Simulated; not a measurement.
# B: 6 runs along one coordinate

System: B (P6₃/mmc, 2 atoms in the cell).
Method: DFT, revPBE, plane waves (420 eV) with PAW, scalar-relativistic, no spin polarisation.

The 6 runs differ only in the geometry, by an even scaling of the cell at fixed fractional positions.

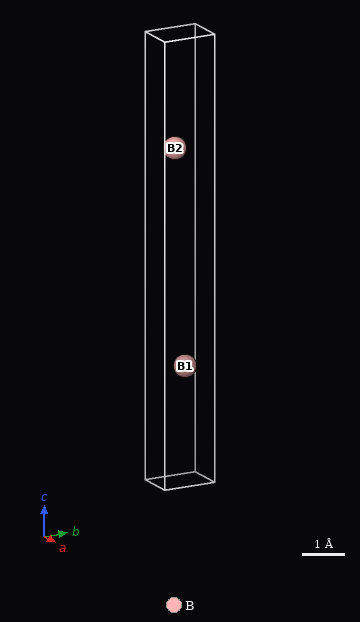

Figure 1. The structure of run 4 (ball-and-stick view of the cell of the calculation, seen slightly off an axis; atoms are numbered from 1 in the order of the input).

### Input of run 4
```yaml
crystal:
  lattice:
    - [1.7455253519, 0.0, 0.0]
    - [-0.872762676, 1.5116692977, 0.0]
    - [0.0, 0.0, 11.025567308]
  atoms:
    - { symbol: B, position: [0.3333333333, 0.6666666667, 0.25] }
    - { symbol: B, position: [0.6666666667, 0.3333333333, 0.75] }
hamiltonian:
  xc: revpbe
  pseudopotentials:
    kind: paw
    paw:
      B: "pseudopotentials/B.paw"
basis:
  ecutwfc: 420
  fft_grid_basis: typed
kpoints:
  mp_grid: { grid: [23, 23, 4], shift: [0, 0, 0] }
magnetization:
  spin_polarized: false
scf:
  occupations: { method: fermi_dirac, width: 0.1 }
  lower_state_search: "off"
output:
  stress: true
```

Command:
```bash
dft run input.yaml --threads 2 --pin off --max-ram 5120MiB --backend cpu --events-out ev --progress --plain --runs-dir out
```

Run 2 differs from it as follows:
```diff
-    - [1.7455253519, 0.0, 0.0]
-    - [-0.872762676, 1.5116692977, 0.0]
-    - [0.0, 0.0, 11.025567308]
+    - [1.6995689653, 0.0, 0.0]
+    - [-0.8497844826, 1.4718698994, 0.0]
+    - [0.0, 0.0, 10.7352849389]
```

### Results, with one run withheld

```csv
run,volume per atom (Å³),"free energy per atom, from the lowest run given (meV)",pressure (GPa)
1,12.308,77.76,17.62
2,13.427,?,?
3,13.987,0.00,−1.12
4,14.546,11.56,−5.35
5,15.106,36.34,−8.71
6,15.665,71.45,−11.29
```

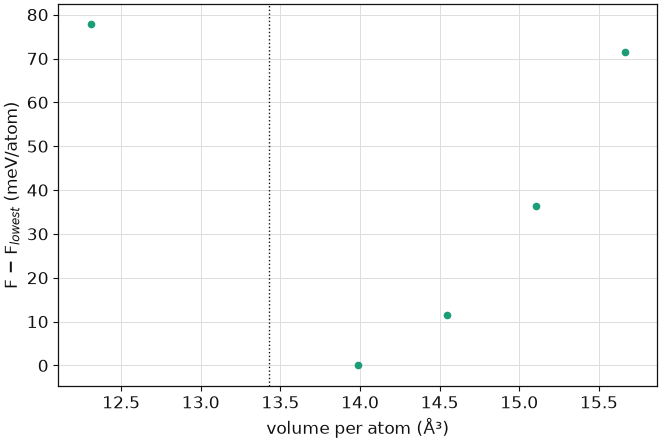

Figure 2. Free energy per atom of the runs given; the dotted line marks run 2.

Estimate the energy of run 2 from the others.

A cubic polynomial in V^(−2/3) (the Birch–Murnaghan form), fitted to the 5 runs given, misses them by at most 0.05 meV per atom. With x = V^(−2/3) − 0.17021 Å⁻², it reads F = 3.4626 − 2488.6 x + 3.8436e+05 x² + 2.7731e+05 x³ (meV per atom). At run 2 it gives 4.42 meV per atom, and the run itself gives 4.83. The slope of the fit gives a pressure −dF/dV of 3.92 GPa there, and the run prints 4.05 GPa. The two needn't agree exactly: the fit is approximate, and the printed stress carries an error of its own. The fit has its minimum at 13.845 Å³ per atom, where V d²F/dV² gives 120 GPa. Cell shape and fractional positions are held, so this is the stiffness under even scaling; the relaxed bulk modulus wasn't computed.

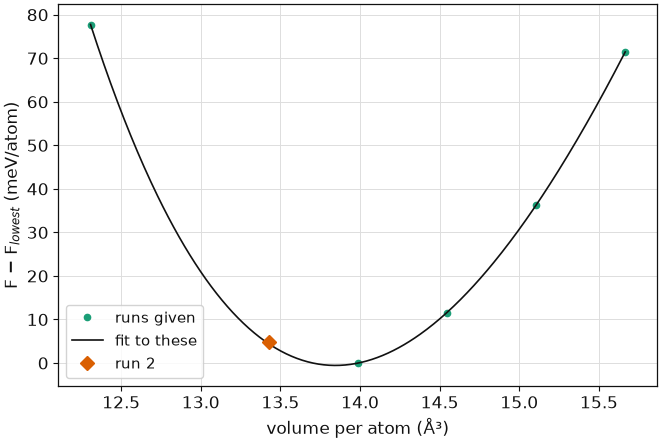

Figure 3. The fit and the withheld run.

### Output, shortened to warnings, some set-up lines, iterations and results (run 2)
```
Basis set: ecut = 420 eV, 509 PW (Γ)
Symmetry: 24 space group operations
k-points: 168 of 2116
Initial density: superposition of atomic densities (neutral atoms: chi_scale 0, normalization atom), corrected by the library's trained network
[...]
SCF iter   1: F=—  HF=-312.056489 eV  |F-HF|=—  |Δ(HF+E_count)|=         —  Δρ=1.75e-2  dr2=9.36e-2  ethr=1.77e-3  ⟨swp⟩=5.7  Hψ=9523  notcnv=0
SCF iter   2: F=—  HF=-312.030376 eV  |F-HF|=—  |Δ(HF+E_count)|=   2.61e-2  Δρ=3.39e-3  dr2=1.73e-3  ethr=1.56e-3  ⟨swp⟩=3.0  Hψ=3486  notcnv=0  defer=12
SCF iter   3: F=—  HF=-312.032277 eV  |F-HF|=—  |Δ(HF+E_count)|=   1.90e-3  Δρ=4.30e-4  dr2=3.93e-5  ethr=2.89e-5  ⟨swp⟩=2.6  Hψ=2265  notcnv=0  defer=12
SCF iter   4: F=—  HF=-312.032323 eV  |F-HF|=—  |Δ(HF+E_count)|=   4.65e-5  Δρ=5.61e-5  dr2=1.70e-6  ethr=6.56e-7  ⟨swp⟩=2.4  Hψ=1690  notcnv=0  defer=12
SCF iter   5: F=-312.032323 eV  HF=-312.032323 eV  |F-HF|=2.59e-9  |Δ(HF+E_count)|=   1.03e-7  Δρ=4.43e-6  dr2=3.36e-9  ethr=2.83e-8  ⟨swp⟩=2.4  Hψ=1693  notcnv=0  defer=12
SCF iter   6: F=-312.032323 eV  HF=-312.032323 eV  |F-HF|=1.46e-10  |Δ(HF+E_count)|=  6.65e-12  Δρ=6.29e-7  dr2=9.05e-11  ethr=5.60e-11  ⟨swp⟩=1.6  Hψ=3663  notcnv=0
SCF 1 converged in 6 iterations: F = -312.032323 eV  dr2 = 9.05e-11
SCF converged after 6 iterations
Free energy (F): -312.032323 eV
Harris-Foulkes:  -312.032323 eV  (|F-HF|=1.46e-10)
Internal energy: -312.018801 eV  (E = F + TS)
E sigma→0 (E₀):  -312.025562 eV
Entropy (-TS):   -0.013523 eV (-6.761 meV/atom)
Fermi energy:    4.302073 eV
--- Per-component energies (eV) ---
  E_band       = -27.178611
  E_kinetic    = 102.558018
  E_local      = -294.623814  (includes V_loc(G=0)·N_el)
  E_nonlocal   = 20.696366
  E_hartree    = 112.852973
  E_xc         = -64.592965
  E_vxc        = -76.541706  (∫ρ·V_xc dr)
  E_paw        = -158.811135  (= ΣΔE_a)
  E_vpaw       = -4.973518  (= ΣTr[D̂ρ^β])
  E_aug_tail   = -0.000006  (compensation charges beyond the density's cutoff)
  E_ewald      = -30.080427
  E_core_change = -0.017811  (= ΣΔE_core)
  E_smearing   = -0.013523  (= −TS)
  E_closure    = 0.000000  (closes the sum)
  Σ components = -312.032323   (vs F -312.032323, Δ=0.00e0)
--- Stress (GPa, compression-positive) ---
        6.039582      -0.000000       0.000000
       -0.000000       6.039582       0.000000
        0.000000       0.000000       0.075287
  P = ⅓ Tr σ = 4.0515 GPa (40.515 kbar)
```

Cost: 6 timed runs behind this (revPBE equation of state; inputs of 2 atoms) took 1.1 to 1.2 s of wall time each (median 1.2 s), on 2 threads of Arm Neoverse V1. The hosts were shared, so the times are rough. The program was a development build.
